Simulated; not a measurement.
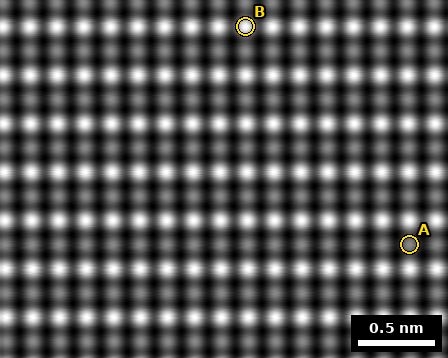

Z-contrast image of TiSe (P6_3/mmc, No. 194) along [210]. Simulation: incoherent imaging, intensity Z^1.6 per atom, probe width 1.07 Å, thin sample. The display is stretched by a gamma of 0.8; percentages refer to the linear signal. A slight drift was added. Model: coordinates from a relaxation with DFT r2SCAN, scalar-relativistic, plane waves, PAW; the starting structure was generated, so it need not be a known form of this composition.

> Which atoms make up the marked columns?

A: Ti (1 Ti per 6.22 Å along the beam; about 45 % of the brightest peak). B: Se (1 Se per 6.22 Å along the beam; the brightest kind). Brightness is counted from the darkest point of the image.

Cost: the r2SCAN cell relaxation behind this (4 atoms in its input) took 2.5 min of wall time on 2 threads of AMD EPYC 7R43 (Zen 3), with a peak memory of 1 GiB. The host was shared with other jobs. The program was a development build.
